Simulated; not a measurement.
## GW calculation, with input and output: MoSe$_{2}$ (part 2 of 2)

The same run, continued: MoSe$_{2}$ (R3m, 3 atoms in the cell); G0W0 on HSE06, plane waves, PAW, no spin polarisation; cutoff 420 eV, 6×6×6 k-mesh, fixed occupations. The structure was built on a prototype by a generator. The geometry comes from this level: r2scan-rvv10. It belongs to a series of runs on one base structure; here: starting point.

Geometry of the input (Å; fractional positions):
```
1.6542  0.9550  6.5331
-1.6542  0.9550  6.5331
0.0000  -1.9101  6.5331
Mo -0.0000  -0.0000  -0.0000
Se 0.4178  0.4178  0.4178
Se 0.2489  0.2489  0.2489
```

Output, continued
```
  k-point 0: bands = ["-53.5554", "-40.0147", "-40.0147", "-40.0137", "-40.0137", "-39.9698", "-39.9698", "-39.9672", "-39.9672", "-39.9528", "-39.9488", "-26.2993", "-26.0928", "-26.0928", "-4.5779", "-3.0608", "4.5524", "8.7368", "8.7368", "9.9213", "9.9213", "10.5440", "10.6401", "14.7443", "14.7443"]
  k-point 1: bands = ["-53.5485", "-40.0147", "-40.0137", "-40.0136", "-40.0126", "-39.9701", "-39.9699", "-39.9676", "-39.9673", "-39.9522", "-39.9482", "-26.2825", "-26.1735", "-26.1114", "-4.1608", "-2.8753", "5.0606", "7.8110", "8.6246", "9.1573", "9.3155", "10.4623", "10.7435", "13.8304", "14.5720"]
  k-point 2: bands = ["-53.5345", "-40.0147", "-40.0135", "-40.0114", "-40.0104", "-39.9707", "-39.9703", "-39.9683", "-39.9676", "-39.9511", "-39.9471", "-26.3320", "-26.2485", "-26.1484", "-3.1608", "-2.4420", "5.4916", "6.5589", "6.9799", "8.4127", "9.7144", "10.0628", "10.0734", "13.5837", "13.9414"]
  k-point 31: bands = ["-53.5554", "-40.0147", "-40.0147", "-40.0137", "-40.0137", "-39.9699", "-39.9699", "-39.9671", "-39.9671", "-39.9527", "-39.9489", "-26.2994", "-26.0928", "-26.0928", "-4.3075", "-3.4785", "5.6768", "8.0654", "8.7181", "8.7181", "9.9548", "9.9548", "11.6834", "14.8699", "14.8699"]
  guard bands above this table: 3 of the run's 28 bands. The solve was not asked for them (output.publish_guard_bands: true or output.eigenvalues: true publishes all)
--- G₀W₀: contour deformation, 7 samples at zero and on the imaginary axis and 2 off it, 216 q-points, 339 empty bands' worth ---
  eigenvalues of the whole cell's RPA ε∞ on this k-mesh (on a slab, of 1 + 4πα/V) = 5.7923, 12.7771, 12.7771; static W/v taken at q = 0 is 0.042464
  bands read: the sum over 362 bands ends inside a degenerate multiplet in 2 slots, whose members it reads at an even weight; the widest, k=13: bands 362 to 363 (counted from 1) at 1/2 each
  gw.qp_kpoints: band_edges: 20 of 32 stored k-points solved, in 1 pass; an edge of the gap read off the rows below is read off those points alone
    valence top: of the k-points left out ik 27 came nearest to being solved in a further pass, in band 23 (counted from 1, as in the quasiparticle table): it holds the edge there only if its correction is more favourable than any solved in that band by at least 0.579 eV; those differ by 0.313 eV
    conduction bottom: of the k-points left out ik 6 came nearest to being solved in a further pass, in band 24 (counted from 1, as in the quasiparticle table): it holds the edge there only if its correction is more favourable than any solved in that band by at least 0.451 eV; those differ by 0.189 eV
    ik  band        ε_KS         Σx   Σc(E_QP)       V_xc       Z   E_QP_lin       E_QP  E_QP is
     0    22     10.5440   -18.4755     0.8731   -17.6598  0.7491    10.6013    10.6014  root
     0    23     10.6401   -17.9376     1.4267   -16.2970  0.7813    10.4256    10.4262  root
     0    24     14.7443   -13.5353    -4.1795   -17.6493  0.7651    14.6789    14.6788  root
     0    25     14.7443   -13.5353    -4.1795   -17.6493  0.7651    14.6789    14.6788  root
     1    22     10.4623   -18.6132     1.0213   -17.6211  0.7545    10.4916    10.4916  root
     1    23     10.7435   -18.2631     1.2478   -16.8717  0.7756    10.5996    10.5999  root
     1    24     13.8304   -13.2368    -4.0290   -17.1879  0.7641    13.7526    13.7524  root
     1    25     14.5720   -13.8388    -4.3776   -18.1944  0.7653    14.5500    14.5500  root
     2    22     10.0628   -19.0704     1.3543   -17.6819  0.7625    10.0286    10.0286  root
     2    23     10.0734   -18.4950     1.0573   -17.5263  0.7478    10.1619    10.1621  root
     2    24     13.5837   -13.9622    -4.1742   -18.1345  0.7544    13.5818    13.5818  root
     2    25     13.9414   -15.0471    -4.2672   -19.3226  0.7469    13.9497    13.9497  root
     3    22     10.3276   -17.5329     0.9912   -16.5352  0.7617    10.3210    10.3210  root
     3    23     10.5222   -18.3843     1.2829   -16.9559  0.7763    10.3765    10.3767  root
     3    24     13.7807   -16.1285    -4.5283   -20.7371  0.7371    13.8611    13.8609  root
     3    25     14.1295   -15.0775    -4.6343   -19.7147  0.7334    14.1324    14.1324  root
     5    22     10.1330   -18.2376     1.5070   -16.5917  0.7719     9.9938     9.9941  root
     5    23     10.4163   -19.4991     0.9613   -18.6313  0.7488    10.5097    10.5099  root
     5    24     13.3109   -13.4627    -3.8933   -17.3421  0.7661    13.2970    13.2970  root
     5    25     14.0534   -14.6012    -4.3941   -18.9846  0.7467    14.0426    14.0426  root
     7    22      9.3738   -18.8323     1.7757   -16.9809  0.7581     9.2981     9.2982  root
     7    23     10.7929   -18.7853     0.6730   -18.1358  0.7572    10.8163    10.8163  root
     7    24     13.4760   -14.6014    -4.0410   -18.6766  0.7523    13.5102    13.5102  root
     7    25     14.2258   -15.6417    -4.7823   -20.4376  0.7306    14.2394    14.2394  root
     8    22     10.2836   -18.5241     1.4266   -16.9775  0.7711    10.1634    10.1637  root
     8    23     10.4059   -19.4566     0.9825   -18.5618  0.7496    10.4934    10.4935  root
     8    24     13.1400   -13.2061    -3.8058   -16.9917  0.7680    13.1198    13.1198  root
     8    25     14.0953   -14.7205    -4.4193   -19.1237  0.7438    14.0792    14.0792  root
     9    22      9.9532   -18.9305     1.4256   -17.4623  0.7617     9.9105     9.9105  root
     9    23     10.1773   -18.5787     1.0218   -17.6343  0.7500    10.2546    10.2547  root
     9    24     13.7771   -14.1835    -4.2695   -18.4463  0.7516    13.7705    13.7705  root
     9    25     13.7947   -14.9743    -4.2104   -19.2065  0.7490    13.8165    13.8165  root
    10    22      9.1473   -18.4250     1.8783   -16.4539  0.7571     9.0543     9.0545  root
    10    23     10.8186   -18.8453     0.6513   -18.2266  0.7564    10.8512    10.8512  root
    10    24     13.7243   -15.1937    -4.1680   -19.3984  0.7459    13.7610    13.7610  root
    10    25     14.3001   -15.2893    -4.7701   -20.0556  0.7330    14.2963    14.2963  root
    11    22      8.8382   -19.3109     1.9876   -17.3018  0.7446     8.8166     8.8166  root
    11    23     11.2914   -18.8496     0.2073   -18.6698  0.7559    11.3188    11.3188  root
    11    24     13.1892   -15.7787    -3.9031   -19.7923  0.7476    13.2998    13.2996  root
    11    25     14.4793   -12.8608    -4.4356   -17.2629  0.7634    14.4458    14.4458  root
    13    22      9.9297   -19.9344     1.0203   -18.9475  0.7625     9.9632     9.9632  root
    13    23     11.2515   -18.9264     0.7470   -18.1394  0.7637    11.2114    11.2115  root
    13    24     14.7667   -13.5453    -4.1892   -17.6658  0.7643    14.6981    14.6980  root
    13    25     14.7667   -13.5453    -4.1892   -17.6658  0.7643    14.6981    14.6980  root
    15    22     10.0486   -19.0577     1.3653   -17.6576  0.7624    10.0136    10.0137  root
    15    23     10.1529   -18.4355     1.0430   -17.4624  0.7508    10.2226    10.2227  root
    15    24     13.8769   -14.1986    -4.2930   -18.4808  0.7503    13.8660    13.8660  root
    15    25     13.9208   -15.0411    -4.2559   -19.3078  0.7473    13.9316    13.9316  root
    16    22     10.3808   -17.6093     0.9876   -16.6099  0.7629    10.3690    10.3690  root
    16    23     10.4670   -18.3260     1.3055   -16.8735  0.7759    10.3198    10.3201  root
    16    24     13.7661   -16.1429    -4.5198   -20.7457  0.7372    13.8492    13.8490  root
    16    25     14.1905   -15.2257    -4.6689   -19.8945  0.7308    14.1905    14.1904  root
    17    22     10.0164   -19.0101     1.3833   -17.5890  0.7622     9.9786     9.9786  root
    17    23     10.0988   -18.5597     1.0581   -17.5835  0.7486    10.1806    10.1807  root
    17    24     13.5382   -13.9104    -4.1577   -18.0660  0.7550    13.5361    13.5361  root
    17    25     13.8713   -15.0002    -4.2407   -19.2553  0.7480    13.8857    13.8857  root
    19    22      9.9444   -17.9749     1.5975   -16.2167  0.7732     9.7834     9.7838  root
    19    23     10.4059   -19.4979     0.9553   -18.6419  0.7479    10.5051    10.5053  root
    19    24     13.6277   -13.8138    -4.0739   -17.8812  0.7616    13.6212    13.6212  root
    19    25     14.0233   -14.3939    -4.3864   -18.7815  0.7536    14.0245    14.0245  root
    21    22      9.2451   -18.6976     1.8241   -16.7985  0.7561     9.1700     9.1702  root
    21    23     10.8183   -18.8347     0.6595   -18.2014  0.7571    10.8444    10.8444  root
    21    24     13.5111   -14.6714    -4.0529   -18.7585  0.7517    13.5453    13.5453  root
    21    25     14.2522   -15.6280    -4.7940   -20.4325  0.7304    14.2627    14.2627  root
    24    22      8.8420   -19.3036     1.9855   -17.2962  0.7447     8.8202     8.8202  root
    24    23     11.2923   -18.8539     0.2075   -18.6738  0.7559    11.3197    11.3197  root
    24    24     13.1886   -15.7769    -3.9030   -19.7905  0.7477    13.2993    13.2991  root
    24    25     14.4678   -12.8338    -4.4337   -17.2319  0.7634    14.4323    14.4323  root
    26    22      9.9465   -19.9486     1.0016   -18.9818  0.7627     9.9813     9.9813  root
    26    23     11.5863   -19.4318     0.4694   -18.9560  0.7598    11.5798    11.5798  root
    26    24     14.8238   -13.5594    -4.2167   -17.7000  0.7627    14.7478    14.7477  root
    26    25     14.8238   -13.5594    -4.2167   -17.7000  0.7627    14.7478    14.7477  root
    29    22      9.7640   -18.0012     1.4728   -16.3951  0.7712     9.6304     9.6307  root
    29    23     11.0252   -19.3677     0.6785   -18.7304  0.7559    11.0664    11.0664  root
    29    24     14.2210   -13.8726    -4.3187   -18.1876  0.7687    14.2174    14.2174  root
    29    25     14.4269   -13.8540    -4.0961   -17.8632  0.7535    14.3402    14.3400  root
    31    22      9.9548   -19.9557     0.9924   -18.9988  0.7628     9.9903     9.9903  root
    31    23     11.6834   -19.5942     0.3794   -19.2186  0.7584    11.6873    11.6873  root
    31    24     14.8699   -13.5462    -4.2482   -17.7162  0.7627    14.7919    14.7918  root
    31    25     14.8699   -13.5462    -4.2482   -17.7162  0.7627    14.7919    14.7918  root
```

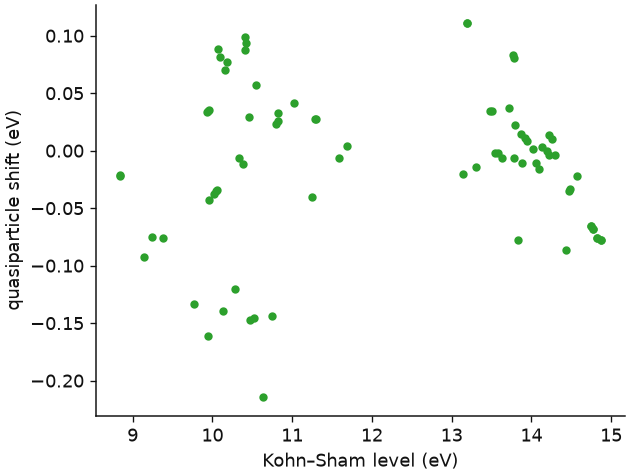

Figure 1. Quasiparticle corrections (linearised) against the Kohn–Sham levels, for the bands and k-points computed. On this mesh the gap goes from 1.46 to 1.43 eV.

Summary

| quantity | value |
| --- | --- |
| outcome | converged |
| space group (tolerance 0.01 Å) | R3m (160) |
| electrons treated | 46 |
| free energy | −15901.1396 eV |
| Fermi energy | 11.683 eV |
| gap on the k-point mesh | 1.46 eV |
| quasiparticle gap on the mesh | 1.43 eV |
| hardware | 1 × NVIDIA H100 80GB HBM3, 2 threads of AMD EPYC (Zen 3), 1656 GiB of memory available, shared host |
| wall time | 2.5 min (CPU time 3.6 min) |
| peak memory | 2.8 GiB |

The GW levels are not extrapolated in basis or mesh.
